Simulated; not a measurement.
# What a change does: single-point calculation on V

System: V (P6₃/mmc, 4 atoms in the cell).
Method of run 1: DFT PBE, scalar-relativistic, plane waves, PAW, no spin polarisation.

The structure was built on a prototype by a generator; it need not be a known phase. Text and figures count atoms from 1; the logs count them from 0 in places.

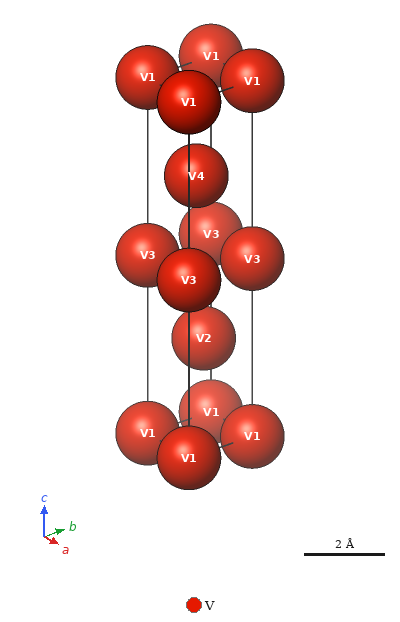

Fig. 1: The structure (spheres-only view of the cell of the calculation, seen slightly off an axis; atoms are numbered from 1 in the order of the input).

The input, run 1:
```yaml
crystal:
  lattice:
    - [2.6371036044, 0.0, 0.0]
    - [-1.3185518022, 2.2837987138, 0.0]
    - [0.0, 0.0, 9.2004533059]
  atoms:
    - { symbol: V, position: [0.0, 0.0, 0.0] }
    - { symbol: V, position: [0.3333333333, 0.6666666667, 0.25] }
    - { symbol: V, position: [0.0, 0.0, 0.5] }
    - { symbol: V, position: [0.6666666667, 0.3333333333, 0.75] }
basis:
  ecutwfc: 420
kpoints:
  mp_grid: { grid: [30, 30, 10] }
hamiltonian:
  xc: pbe
scf:
  occupations: { method: gaussian, width: 0.1 }
output:
  forces: true
  stress: true
  eigenvalues: true
```

Launched with:
```bash
dft run input.yaml --threads 2 --pin off --max-ram 4096MiB --backend cpu --events-out ev --progress --plain --runs-dir out
```

Hardware: 2 threads of Arm Neoverse V1, 24 GiB of memory available, shared host.

Output, shortened to warnings, some set-up lines, iterations and results (run 1):
```
Basis set: ecut = 420 eV, 1129 PW (Γ), exchange–correlation on 36×36×128 points (8 copies of the dense FFT grid, shifted against one another)
Symmetry: 24 space group operations
k-points: 546 of 9000
Initial density: superposition of atomic densities (neutral atoms: chi_scale 0, normalization atom), corrected by the library's trained network
[...]
SCF iter   1: F=—  HF=-11648.718612 eV  |F-HF|=—  |Δ(HF+E_count)|=         —  Δρ=1.16e-2  dr2=1.44e-1  ethr=1.77e-3  ⟨swp⟩=3.5  Hψ=54542  notcnv=0
SCF iter   2: F=—  HF=-11648.716749 eV  |F-HF|=—  |Δ(HF+E_count)|=   1.86e-3  Δρ=9.74e-3  dr2=1.05e-1  ethr=2.77e-4  ⟨swp⟩=1.0  Hψ=21840  notcnv=0  defer=1
SCF iter   3: F=—  HF=-11648.712629 eV  |F-HF|=—  |Δ(HF+E_count)|=   4.12e-3  Δρ=1.96e-3  dr2=2.29e-3  ethr=2.02e-4  ⟨swp⟩=1.1  Hψ=17341  notcnv=0  defer=1
SCF iter   4: F=—  HF=-11648.712210 eV  |F-HF|=—  |Δ(HF+E_count)|=   4.19e-4  Δρ=5.07e-4  dr2=1.19e-4  ethr=4.40e-6  ⟨swp⟩=3.0  Hψ=33714  notcnv=0  defer=1
SCF iter   5: F=—  HF=-11648.712192 eV  |F-HF|=—  |Δ(HF+E_count)|=   1.84e-5  Δρ=9.46e-5  dr2=3.63e-6  ethr=2.29e-7  ⟨swp⟩=3.0  Hψ=33245  notcnv=0  defer=1
SCF iter   6: F=—  HF=-11648.712282 eV  |F-HF|=—  |Δ(HF+E_count)|=   9.04e-5  Δρ=3.16e-5  dr2=7.00e-7  ethr=6.98e-9  ⟨swp⟩=2.1  Hψ=23073  notcnv=0  defer=21
SCF iter   7: F=-11648.712282 eV  HF=-11648.712282 eV  |F-HF|=5.70e-9  |Δ(HF+E_count)|=   3.43e-8  Δρ=6.69e-6  dr2=1.63e-8  ethr=1.92e-10  ⟨swp⟩=3.6  Hψ=60674  notcnv=0
SCF 1 converged in 7 iterations: F = -11648.712282 eV  dr2 = 1.63e-8
SCF converged after 7 iterations
Free energy (F): -11648.712282 eV
Harris-Foulkes:  -11648.712282 eV  (|F-HF|=5.70e-9)
Internal energy: -11648.680294 eV  (E = F + TS)
E sigma→0 (E₀):  -11648.696288 eV
Entropy (-TS):   -0.031989 eV (-7.997 meV/atom)
Fermi energy:    16.330850 eV
--- Per-component energies (eV) ---
  E_band       = -604.275561
  E_kinetic    = 1343.291223
  E_local      = -3662.884533  (includes V_loc(G=0)·N_el)
  E_nonlocal   = -182.344627
  E_hartree    = 1673.992007
  E_xc         = -521.125920
  E_vxc        = -660.581745  (∫ρ·V_xc dr)
  E_paw        = -4450.230815  (= ΣΔE_a)
  E_vpaw       = -789.747891  (= ΣTr[D̂ρ^β])
  E_aug_tail   = 0.000986  (compensation charges beyond the density's cutoff)
  E_ewald      = -5849.378614
  E_smearing   = -0.031989  (= −TS)
  E_closure    = 0.000000  (closes the sum)
  Σ components = -11648.712282   (vs F -11648.712282, Δ=0.00e0)
--- Forces (eV/Å), atoms counted from 1 ---
  atom   1  V      0.00000000     0.00000000    -0.00000000
  atom   2  V      0.00000000    -0.00000000     0.00000000
  atom   3  V      0.00000000     0.00000000     0.00000000
  atom   4  V      0.00000000     0.00000000     0.00000000
  max |Σ_I F_I| component: 1.11e-16 eV/Å
--- Stress (GPa, compression-positive) ---
       -0.023424       0.000000      -0.000000
       -0.000000      -0.023424       0.000000
       -0.000000       0.000000       0.016427
  P = ⅓ Tr σ = -0.0101 GPa (-0.101 kbar)
```

For run 2 the input was changed thus:
```diff
+  precision: f64
+  dispersion: d3bjatm
+  hubbard: { sites: [{ species: V, l: d, u_eff: 6.0 }], double_counting: amf }
+  eigensolver: { kind: davidson }
```

What does this change do to the results?

The total energies belong to different models, so their difference says nothing on which is more stable or more accurate. The pressure goes from −0.01 to 9.76 GPa. The SCF takes 18 iterations against 7. On the same kind of shared host run 2 took about 3.8 times as long. The two runs start from different initial densities, which also moves the count.

Output, shortened to warnings, some set-up lines, iterations and results (run 2):
```
Basis set: ecut = 420 eV, 1129 PW (Γ), exchange–correlation on 36×36×128 points (8 copies of the dense FFT grid, shifted against one another)
Symmetry: 24 space group operations
k-points: 546 of 9000
Initial density: superposition of atomic densities (chi_scale 0.1, normalization cell)
[...]
SCF iter   1: F=—  HF=-11652.156367 eV  |F-HF|=—  |Δ(HF+E_count)|=         —  Δρ=8.66e-2  dr2=3.64e0  ethr=7.05e-3  ⟨swp⟩=2.4  Hψ=91484  notcnv=0
SCF iter   2: F=—  HF=-11651.420053 eV  |F-HF|=—  |Δ(HF+E_count)|=   7.36e-1  Δρ=3.22e-2  dr2=4.10e-1  ethr=7.00e-3  ⟨swp⟩=3.1  Hψ=46755  notcnv=0  defer=1
SCF iter   3: F=—  HF=-11653.285972 eV  |F-HF|=—  |Δ(HF+E_count)|=    1.87e0  Δρ=1.60e-1  dr2=3.12e1  ethr=7.88e-4  ⟨swp⟩=4.2  Hψ=52205  notcnv=0  defer=1  recentre
SCF iter   4: F=—  HF=-11652.189643 eV  |F-HF|=—  |Δ(HF+E_count)|=    1.10e0  Δρ=9.05e-2  dr2=9.55e0  ethr=7.88e-4  ⟨swp⟩=4.4  Hψ=56708  notcnv=0  defer=2
SCF iter   5: F=—  HF=-11652.136016 eV  |F-HF|=—  |Δ(HF+E_count)|=   5.36e-2  Δρ=2.04e-2  dr2=1.26e-1  ethr=7.88e-4  ⟨swp⟩=4.1  Hψ=49641  notcnv=0  defer=1
[... 9 lines ...]
SCF iter  15: F=—  HF=-11652.965103 eV  |F-HF|=—  |Δ(HF+E_count)|=   3.30e-5  Δρ=1.71e-4  dr2=1.15e-5  ethr=5.02e-7  ⟨swp⟩=3.2  Hψ=37793  notcnv=0
SCF iter  16: F=—  HF=-11652.965113 eV  |F-HF|=—  |Δ(HF+E_count)|=   1.02e-5  Δρ=1.72e-4  dr2=3.74e-5  ethr=2.21e-8  ⟨swp⟩=3.9  Hψ=47825  notcnv=0
SCF iter  17: F=—  HF=-11652.965113 eV  |F-HF|=—  |Δ(HF+E_count)|=   3.01e-7  Δρ=3.96e-5  dr2=1.40e-6  ethr=2.21e-8  ⟨swp⟩=2.7  Hψ=36264  notcnv=0
SCF iter  18: F=-11652.965113 eV  HF=-11652.965113 eV  |F-HF|=2.03e-8  |Δ(HF+E_count)|=   3.03e-8  Δρ=7.23e-6  dr2=2.32e-8  ethr=2.69e-9  ⟨swp⟩=2.7  Hψ=36550  notcnv=0
SCF 1 converged in 18 iterations: F = -11652.965113 eV  dr2 = 2.32e-8
  Residual-converged pass: ⟨swp⟩=3.0  Hψ=46739  notcnv=0  max |occ|·‖R‖ = 6.6e-6 eV (tolerance 6.7e-6 eV)  dr2=3.74e-8  dr2_onsite=1.68e-8  max |Δocc| = 1.4e-8
SCF converged after 18 iterations
Free energy (F): -11652.965113 eV
Harris-Foulkes:  -11652.965113 eV  (|F-HF|=2.03e-8)
Internal energy: -11652.933984 eV  (E = F + TS)
E sigma→0 (E₀):  -11652.949548 eV
Entropy (-TS):   -0.031130 eV (-7.782 meV/atom)
Fermi energy:    16.292650 eV
--- Per-component energies (eV) ---
  E_band       = -599.145880
  E_kinetic    = 1347.143197
  E_local      = -3679.507848  (includes V_loc(G=0)·N_el)
  E_nonlocal   = -175.887577
  E_hartree    = 1687.737953
  E_xc         = -520.950827
  E_vxc        = -660.255368  (∫ρ·V_xc dr)
  E_hubbard    = -5.895891  (on-site DFT+U / exact-exchange correction)
  E_vhub       = -11.791867  (the Hubbard potential's part of the band-sum identity)
  E_paw        = -4453.828760  (= ΣΔE_a)
  E_vpaw       = -794.325340  (= ΣTr[D̂ρ^β])
  E_aug_tail   = 0.000988  (compensation charges beyond the density's cutoff)
  E_ewald      = -5849.378614
  E_disp       = -2.366604  (pairwise vdW)
  E_smearing   = -0.031130  (= −TS)
  E_closure    = 0.000000  (closes the sum)
  Σ components = -11652.965113   (vs F -11652.965113, Δ=0.00e0)
DFT+U double counting: amf (around mean field; hamiltonian.hubbard.double_counting)
--- Forces (eV/Å), atoms counted from 1 ---
  atom   1  V     -0.00000000    -0.00000000    -0.00000000
  atom   2  V      0.00000000    -0.00000000     0.00000000
  atom   3  V     -0.00000000    -0.00000000     0.00000000
  atom   4  V      0.00000000     0.00000000     0.00000000
  max |Σ_I F_I| component: 4.63e-17 eV/Å
--- Stress (GPa, compression-positive) ---
        5.911845       0.000000      -0.000000
        0.000000       5.911845       0.000000
       -0.000000       0.000000      17.450234
  P = ⅓ Tr σ = 9.7580 GPa (97.580 kbar)
Occupation matrices written to [file]
```

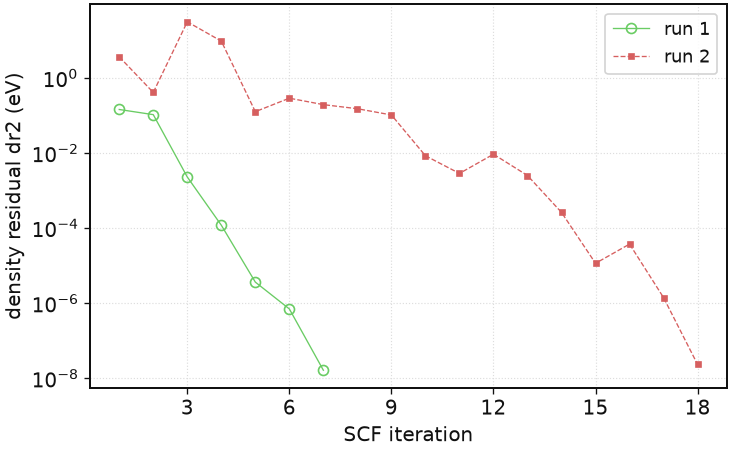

Fig. 2: Convergence of the two runs: density residual dr2 against the SCF iteration. Run 1 takes 7 iterations in all, and run 2 takes 18.

The two runs side by side:

```tsv
quantity	run 1	run 2
outcome	converged	converged
free energy per atom (eV)	−2912.1781	−2913.2413
energy per atom, smearing taken to zero (eV)	−2912.1741	−2913.2374
gap on the mesh (eV)	0.00	0.00
pressure (GPa)	−0.01	9.76
largest force (eV/Å)	0.000	0.000
SCF iterations	7	18
irreducible k-points	546	546
plane waves at Γ	1129	1129
wall time (shared host)	21 s	81 s
```

For both runs: The run has no spin polarisation, so a magnetic state may lie lower.
